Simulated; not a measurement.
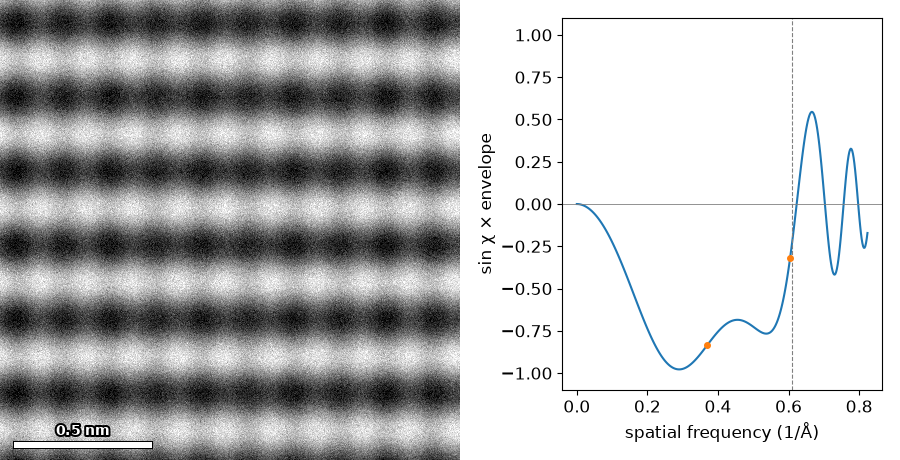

HRTEM-like image of TbTl3 (Pm-3m, No. 221) along [211]. Simulated in the weak-phase-object approximation with neutral-atom potentials: 300 kV, Cs = 0.50 mm, defocus −376 Å (negative is underfocus), defocus spread 40 Å, aperture 0.61 1/Å. Shot noise was added. Structure: the input geometry of an electronic-structure calculation (not necessarily at equilibrium).

The plot gives the contrast transfer function, the aperture (dashed) and the crystal's spatial frequencies that carry visible contrast (dots).

### Do the atom columns appear dark or bright, and why?

Dark. With positive Cs and underfocus sin χ is negative over the pass band, so the strongest columns (Tl) come out darker than the background.

### What point resolution do these settings give, and which lattice spacings pass?

About 1.6 Å (0.66 |Cs|^(1/4) λ^(3/4) with λ = 0.0197 Å). The spacings that carry visible contrast are {111} at 2.70 Å, {220} at 1.66 Å.

Run time: the run behind this (4 atoms in its input, 2 SCF iterations) took 9.8 s of wall time on 4 threads (processor not recorded). The program was a development build.
